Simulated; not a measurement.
Ir: geometry relaxation (part 2 of 2)

The same run, continued: Ir (P6₃/mmc, 2 atoms in the cell); DFT, PBE, all-electron LAPW, non-relativistic, no spin polarisation; 17×17×9 k-mesh, Fermi–Dirac smearing of 0.05 eV. It belongs to a series of runs on one base structure; here: hcp relaxed, LAPW.

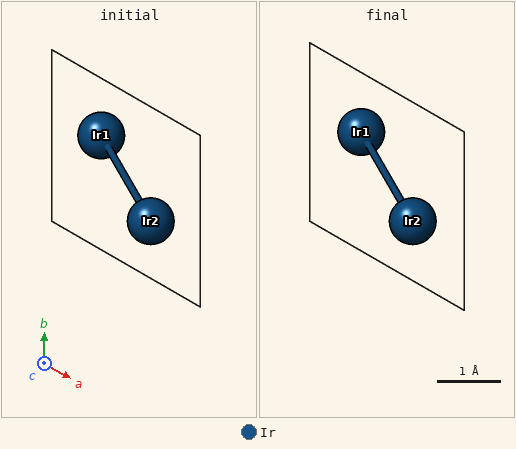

Fig. 1: Before (left) and after (right) the relaxation, at one scale (ball-and-stick view of the cell of the calculation, along the c axis). No atom moves by more than 0.005 Å relative to the cell. The volume changes by +12.1 %, with a = b 2.749 → 2.860 Å (+4.0 %), c 4.450 → 4.610 Å (+3.6 %). Among the contacts that change: Ir1–Ir1 2.749 → 2.860 Å, Ir1–Ir2 2.733 → 2.835 Å. The space group stays P6_3/mmc (No. 194). After 4 geometry steps the energy has fallen by 172 meV per atom. All forces vanish by symmetry, so only the cell relaxes. Pressure: 35.22 GPa at the start and 0.01 GPa at the end. A last SCF at the same geometry on a re-selected plane-wave basis shifts the energy by next to nothing (0.0 meV per atom). (Atoms are counted from 1 in the order of the input.)

```
basis re-selected at this cell: Δ(F+E_penalty+E_count) = -1.413e-6 eV, ΔP = -0.000 GPa vs the last step (what re-selecting the basis moved, after the strain that the cell walked since its last selection, with what the two solves' SCF thresholds leave and, on support functions, any second-order correction that the steps lacked; it is no measure of the basis error at this ecutwfc). This SCF's stress stands 2.06e-2 GPa from its target on what of the cell is left free (relax.cell.stress_tol is 5.00e-2 GPa) and its largest allowed force component is 2.72e-17 eV/Å (relax.f_tol is 5.00e-3 eV/Å): within both
SCF converged after 2 iterations
Free energy (F): -914854.554231 eV
Harris-Foulkes:  -914854.554231 eV  (|F-HF|=1.09e-8)
Internal energy: -914854.527808 eV  (E = F + TS)
E sigma→0 (E₀):  -914854.541020 eV
Entropy (-TS):   -0.026424 eV (-13.212 meV/atom)
Fermi energy:    26.927907 eV
--- Per-component energies (eV) ---
  E_band       = -11409.284881
  E_kinetic    = 914622.521829
  E_xc         = -17840.577849
  E_electrostatic = -1811636.471788  (all electrons and nuclei)
  E_smearing   = -0.026424  (= −TS)
  E_closure    = 0.000000  (closes the sum)
  E_atoms      = -914834.130995  (free atoms, spherical and without spin; not in F)
  Σ components = -914854.554231   (vs F -914854.554231, Δ=0.00e0)
  Basis errors (estimates in eV, not in F): energy 1.0e-4 per atom: plane waves 9.7e-5 (5.1e-5 summed), levels above the bands 4.6e-171, relativity 0.0e0, radial functions 7.4e-6, core shells 3.7e-8; eigenvalues (radial functions only) 4.0e-7; not estimated: angular momenta, meshes, grids; target (lapw.basis_error) 5.0e-4; muffin-tin radii Ir 1.377 Å
--- Forces (eV/Å), atoms counted from 1 ---
  atom   1  Ir    -0.00000000     0.00000000     0.00000000
  atom   2  Ir     0.00000000    -0.00000000    -0.00000000
  max |Σ_I F_I| component: 1.16e-18 eV/Å
--- Stress (GPa, compression-positive) ---
        0.019509       0.000000       0.000000
        0.000000       0.019509      -0.000000
        0.000000      -0.000000      -0.020585
  P = ⅓ Tr σ = 0.0061 GPa (0.061 kbar)
--- Band table (eV; the first three rows and the last of 165) ---
  k-point 0: bands = ["-427.7361", "-427.7361", "-427.7226", "-427.7226", "-427.7226", "-427.7226", "-260.9368", "-260.9368", "-260.9278", "-260.9278", "-260.9278", "-260.9278", "-260.9207", "-260.9207", "-260.9207", "-260.9207", "-44.6517", "-44.5307", "-39.5786", "-39.5771", "-39.5742", "-39.5742", "-39.5725", "-39.5725", "-39.5659", "-39.5659", "-39.5659", "-39.5659", "-39.5622", "-39.5621", "-39.5596", "-39.5594", "-17.1484", "-16.5377", "-16.5377", "-16.4428", "-16.4340", "-16.4340", "20.1283", "21.0549", "23.8123", "23.8617", "23.8617", "24.3760", "24.3760", "24.9385", "24.9385", "27.0435", "27.0435", "27.9759", "35.6685", "41.0563", "43.0146", "43.7046", "47.6793", "47.6793", "48.1631"]
  k-point 1: bands = ["-427.7361", "-427.7361", "-427.7226", "-427.7226", "-427.7226", "-427.7226", "-260.9368", "-260.9368", "-260.9278", "-260.9278", "-260.9278", "-260.9278", "-260.9207", "-260.9207", "-260.9207", "-260.9207", "-44.6481", "-44.5344", "-39.5786", "-39.5772", "-39.5742", "-39.5742", "-39.5726", "-39.5726", "-39.5659", "-39.5659", "-39.5659", "-39.5659", "-39.5622", "-39.5621", "-39.5596", "-39.5594", "-17.1278", "-16.5346", "-16.5346", "-16.4648", "-16.4372", "-16.4372", "20.2424", "21.0984", "23.7648", "23.8032", "23.8032", "24.3170", "24.3170", "25.0828", "25.0828", "27.0382", "27.0382", "27.5420", "36.2299", "40.8117", "43.3793", "43.4674", "46.7930", "46.7930", "49.3606"]
  k-point 2: bands = ["-427.7361", "-427.7361", "-427.7226", "-427.7226", "-427.7226", "-427.7226", "-260.9368", "-260.9368", "-260.9278", "-260.9278", "-260.9278", "-260.9278", "-260.9207", "-260.9207", "-260.9207", "-260.9207", "-44.6377", "-44.5450", "-39.5784", "-39.5773", "-39.5741", "-39.5741", "-39.5728", "-39.5728", "-39.5659", "-39.5659", "-39.5658", "-39.5658", "-39.5622", "-39.5621", "-39.5596", "-39.5595", "-17.0681", "-16.5277", "-16.5256", "-16.5256", "-16.4462", "-16.4462", "20.5645", "21.2187", "23.6499", "23.7068", "23.7068", "24.1658", "24.1658", "25.4259", "25.4259", "26.5321", "26.9964", "26.9964", "37.6116", "40.4754", "42.6814", "44.2673", "46.0941", "46.0941", "48.9208"]
  k-point 164: bands = ["-427.7361", "-427.7361", "-427.7226", "-427.7226", "-427.7226", "-427.7226", "-260.9368", "-260.9368", "-260.9278", "-260.9278", "-260.9278", "-260.9278", "-260.9207", "-260.9207", "-260.9207", "-260.9207", "-44.5115", "-44.5101", "-39.5772", "-39.5772", "-39.5744", "-39.5741", "-39.5741", "-39.5739", "-39.5657", "-39.5656", "-39.5655", "-39.5654", "-39.5620", "-39.5620", "-39.5606", "-39.5606", "-16.9958", "-16.9902", "-16.8439", "-16.8081", "-16.5736", "-16.5673", "22.0987", "22.1856", "22.7081", "22.9261", "23.8722", "23.9423", "25.0182", "25.2060", "27.0855", "27.1672", "33.9382", "33.9588", "36.2332", "36.7153", "37.1416", "37.6756", "44.9323", "45.1712", "46.3139"]
--- Relaxed structure (5 steps of the walk, 5 accepted, 1 SCFs on fresh bases) ---
  F+E_penalty+E_count = -914854.55423145 eV   max|allowed force component| = 2.718e-17 eV/Å   (the final SCF, on the basis selected at the relaxed cell)
  cell:  # Å, volume = 32.6566 Å³
    - [2.860025196528484, 1.3910757511228906e-33, -1.1472789699982602e-34]
    - [-1.430012598264242, 2.476854475657249, 3.3604560187698223e-18]
    - [1.8568592363032144e-34, 6.280258694556648e-18, 4.609994902328574]
  atoms:
    - { symbol: Ir, position: [0.33333333333333337, 0.6666666666666667, 0.25] }
    - { symbol: Ir, position: [0.6666666666666667, 0.33333333333333337, 0.75] }
--- Löwdin populations: 2 sites ---
  site symbol       q [e]
     0     Ir     76.8600
     1     Ir     76.8600
  spilling = 0.001819 (of n_electrons = 154.000000)
```

File populations.tsv
```
# site	symbol	l	j	q
# orbitals = lowdin
# n_electrons = 154.000000
# spilling = 0.001819
# projection_atom_Ir: 1s2 2s2 2p6 3s2 3p6 3d10 4s2 4p6 4d10 4f14 5s2 5p6 5d7 6s2
0	Ir	0_1S	-	2.000000
0	Ir	0_2S	-	1.999988
0	Ir	0_3S	-	1.999853
0	Ir	0_4S	-	1.998513
0	Ir	0_5S	-	1.978243
0	Ir	0_6S	-	0.816084
0	Ir	1_2P	-	6.000000
0	Ir	1_3P	-	5.999999
0	Ir	1_4P	-	5.999947
0	Ir	1_5P	-	5.993877
0	Ir	2_3D	-	10.000000
0	Ir	2_4D	-	9.999988
0	Ir	2_5D	-	8.073472
0	Ir	3_4F	-	13.999988
1	Ir	0_1S	-	2.000000
1	Ir	0_2S	-	1.999988
1	Ir	0_3S	-	1.999853
1	Ir	0_4S	-	1.998513
1	Ir	0_5S	-	1.978243
1	Ir	0_6S	-	0.816084
1	Ir	1_2P	-	6.000000
1	Ir	1_3P	-	5.999999
1	Ir	1_4P	-	5.999947
1	Ir	1_5P	-	5.993877
1	Ir	2_3D	-	10.000000
1	Ir	2_4D	-	9.999988
1	Ir	2_5D	-	8.073472
1	Ir	3_4F	-	13.999988
```

Trajectory as extended XYZ (Å, eV, eV/Å), 6 frames, from step=1 to step=6
```
2
Lattice="2.7493 0.0000 0.0000 -1.3747 2.3810 0.0000 0.0000 0.0000 4.4498" Properties=species:S:1:pos:R:3:forces:R:3 step=1 energy=-914854.20985 pressure_GPa=35.22
Ir    0.0000    1.5873    1.1124    0.0000   0.0000   0.0000
Ir    1.3747    0.7937    3.3373    0.0000   0.0000   0.0000
2
Lattice="2.8835 0.0000 0.0000 -1.4417 2.4972 0.0000 0.0000 0.0000 4.6598" Properties=species:S:1:pos:R:3:forces:R:3 step=2 energy=-914854.53760 pressure_GPa=-5.73
Ir    0.0000    1.6648    1.1650    0.0000   0.0000   0.0000
Ir    1.4417    0.8324    3.4949    0.0000   0.0000   0.0000
2
Lattice="2.8644 0.0000 0.0000 -1.4322 2.4806 0.0000 0.0000 0.0000 4.6239" Properties=species:S:1:pos:R:3:forces:R:3 step=3 energy=-914854.55335 pressure_GPa=-1.36
Ir    0.0000    1.6538    1.1560    0.0000   0.0000   0.0000
Ir    1.4322    0.8269    3.4679    0.0000   0.0000   0.0000
2
Lattice="2.8599 0.0000 0.0000 -1.4300 2.4768 0.0000 0.0000 0.0000 4.6110" Properties=species:S:1:pos:R:3:forces:R:3 step=4 energy=-914854.55423 pressure_GPa=-0.03
Ir    0.0000    1.6512    1.1527    0.0000   0.0000   0.0000
Ir    1.4300    0.8256    3.4582    0.0000   0.0000   0.0000
2
Lattice="2.8600 0.0000 0.0000 -1.4300 2.4769 0.0000 0.0000 0.0000 4.6100" Properties=species:S:1:pos:R:3:forces:R:3 step=5 energy=-914854.55423 pressure_GPa=0.01
Ir    0.0000    1.6512    1.1525    0.0000   0.0000   0.0000
Ir    1.4300    0.8256    3.4575    0.0000   0.0000   0.0000
2
Lattice="2.8600 0.0000 0.0000 -1.4300 2.4769 0.0000 0.0000 0.0000 4.6100" Properties=species:S:1:pos:R:3:forces:R:3 step=6 energy=-914854.55423 pressure_GPa=0.01
Ir    0.0000    1.6512    1.1525    0.0000   0.0000   0.0000
Ir    1.4300    0.8256    3.4575    0.0000   0.0000   0.0000
```

This output came from the following input.

Input file
```yaml
crystal:
  lattice:
    - [2.7493257706, 0.0, 0.0]
    - [-1.3746628853, 2.3809859606, 0.0]
    - [0.0, 0.0, 4.4497555383]
  atoms:
    - { symbol: Ir, position: [0.3333333333, 0.6666666667, 0.25] }
    - { symbol: Ir, position: [0.6666666667, 0.3333333333, 0.75] }
kpoints:
  mp_grid: { grid: [17, 17, 9] }
scf:
  occupations: { method: fermi_dirac, width: 0.05 }
hamiltonian:
  xc: pbe
  pseudopotentials:
    kind: all_electron
    lapw: { basis_error: 0.0005 }
    relativity: none
output:
  forces: true
  stress: true
  eigenvalues: true
  populations: true
relax:
  f_tol: 0.005
  max_steps: 25
  cell: {}
```

Command:
```bash
dft run input.yaml --threads 1 --pin off --max-ram 3072MiB --backend cpu --events-out ev --progress --plain --runs-dir out
```

Results in brief

- outcome: converged
- space group (tolerance 0.01 Å): P6₃/mmc (194)
- electrons in bands: 94
- free energy: −914854.5542 eV
- Fermi energy: 26.928 eV
- pressure: 0.01 GPa
- final volume: 32.66 Å³
- largest force (length of the vector) at the end: under 0.001 eV/Å
- final cell: a = 2.860 Å, b = 2.860 Å, c = 4.610 Å, α = 90.00°, β = 90.00°, γ = 120.00°
- hardware: 1 thread of Arm Neoverse V1, 24 GiB of memory available, shared host
- wall time: 7.9 min
- peak memory: 0.92 GiB

Notes

Spin–orbit coupling is left out, which matters for Ir.
